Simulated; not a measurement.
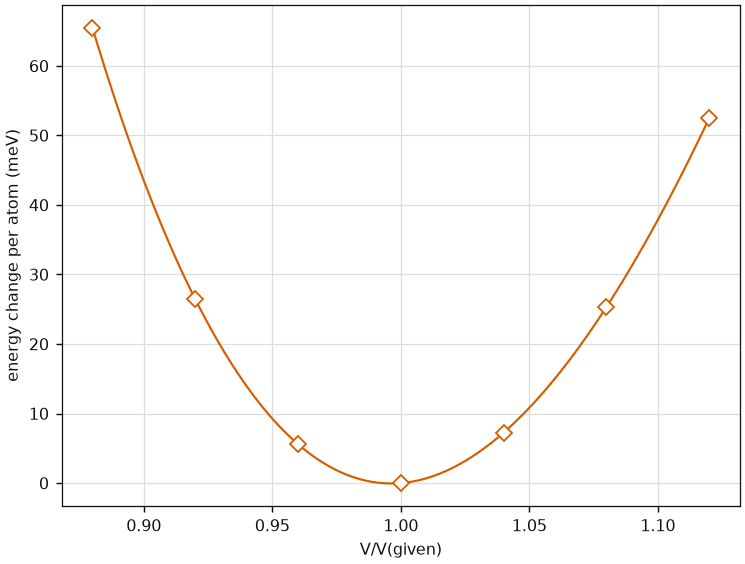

The figure shows the energy change per atom against V/V(given) for Sc, space group Im-3m (No. 229).

Starting cell:
```cif
data_structure
_symmetry_space_group_name_H-M 'P 1'
_symmetry_Int_Tables_number 1
_cell_length_a 3.2189
_cell_length_b 3.2189
_cell_length_c 3.2189
_cell_angle_alpha 109.471
_cell_angle_beta 109.471
_cell_angle_gamma 109.471
_cell_volume 25.67
loop_
_atom_site_label
_atom_site_type_symbol
_atom_site_fract_x
_atom_site_fract_y
_atom_site_fract_z
_atom_site_occupancy
Sc1 Sc 0.00000 0.00000 0.00000 1
```

Calculation: plane-wave DFT, scalar-relativistic PAW made under PBE with cores redone for the functional, no dispersion; the given relaxed cell is scaled uniformly, energy at zero smearing counts from the unscaled cell, pressure at the given Fermi-Dirac smearing is positive in compression. Level: revPBE, no spin polarisation.

| setting | value |
| --- | --- |
| wave cutoff | 420 eV |
| smearing width | 0.1 eV |
| k mesh | 13×13×13 |

V(given) is 25.67 Å³/atom.

This calculation gives: equilibrium volume 25.58 Å³/atom and bulk modulus 50.6 GPa.

Now the level changes from revPBE to PBEsol, each curve being scaled from that level's own relaxed cell. The second calculation uses k mesh 14×14×14. How do these quantities change?

The equilibrium volume falls from 25.58 to 23.86 Å³/atom (−6.7 %) and the bulk modulus rises from 50.6 to 55.5 GPa (+10 %).

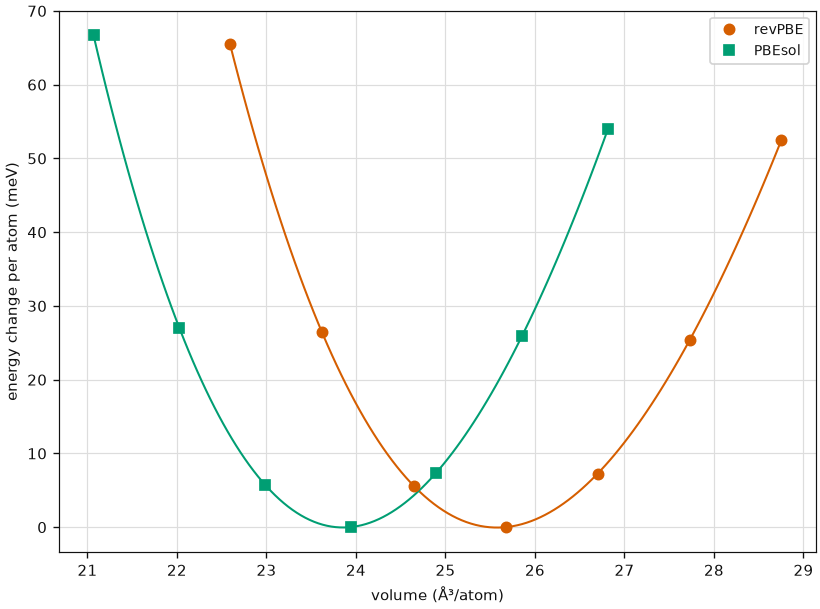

The two results together.

V0 and the bulk modulus come from third-order Birch–Murnaghan fits.

Wall-clock times: revPBE equation of state (7 runs), 0.66 to 0.92 s each on 2 threads of Arm Neoverse V2; PBEsol equation of state (7 runs), 0.87 to 0.97 s each on 2 threads (processor not recorded). Each time covers all that its run computed. Some hosts were shared with other jobs. The program was a development build.
